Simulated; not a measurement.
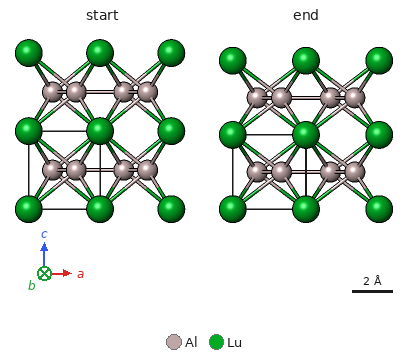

The structure of solid LuAl2 (a generated structure, set up in P6/mmm) before (left) and after (right) a relaxation, at one scale.

A ball-and-stick model of the cell of the calculation, repeated 2 × 1 × 2 with one cell outlined, seen along the b axis.

The calculation used an electronic-structure code, DFT, PAW plane waves, PBEsol.

Input file:
```yaml
crystal:
  lattice:
    - [4.175611, 0.0, 0.0]
    - [-2.087806, 3.616186, 0.0]
    - [0.0, 0.0, 3.96055]
  atoms:
    - { symbol: Al, position: [0.3333, 0.6667, 0.5] }
    - { symbol: Al, position: [0.6666, 0.3333, 0.5] }
    - { symbol: Lu, position: [0.0, 0.0, 0.0] }
  symmetry: { tolerance: 0.0003 }
kpoints:
  mp_grid: { grid: [5, 5, 5], shift: [0, 0, 0] }
magnetization:
  spin_polarized: false
scf:
  occupations: { method: fermi_dirac }
  max_iter: 100
hamiltonian:
  pseudopotentials: { kind: paw }
  xc: pbesol
basis:
  ecutwfc: 420
output:
  forces: true
  stress: true
  eigenvalues: true
relax:
  max_steps: 2
  cell: {}
```

Run as
```bash
dft run input.yaml --threads 1 --pin off --max-ram 2560MiB --backend cpu --events-out ev --progress --plain --runs-dir out
```

> What changed between the two?

The relaxation stopped without meeting its thresholds, so the last structure isn't shown to be converged. The input was poor on purpose: too few relaxation steps. Over 1 geometry step the energy falls by 0.245 eV per cell of the calculation. All forces vanish by symmetry, so only the cell relaxes. Pressure: 3.59 GPa at the start and 0.73 GPa at the end. No atom moves by more than 0.005 Å relative to the cell. The volume changes by +0.4 %, with a = b 4.176 → 4.289 Å (+2.7 %), c 3.961 → 3.768 Å (−4.9 %). Some distances before and after: Al1–Al2 2.411 → 2.476 Å, Al1–Lu3 3.120 → 3.111 Å. The space group stays P6/mmm (No. 191).

The run behind this (3 atoms in its input) lasted 2.1 s of wall time on one thread of Intel Xeon 6975P-C (Granite Rapids), with a peak memory of 0.38 GiB. The host was shared, so the time is rough. The program was a development build.
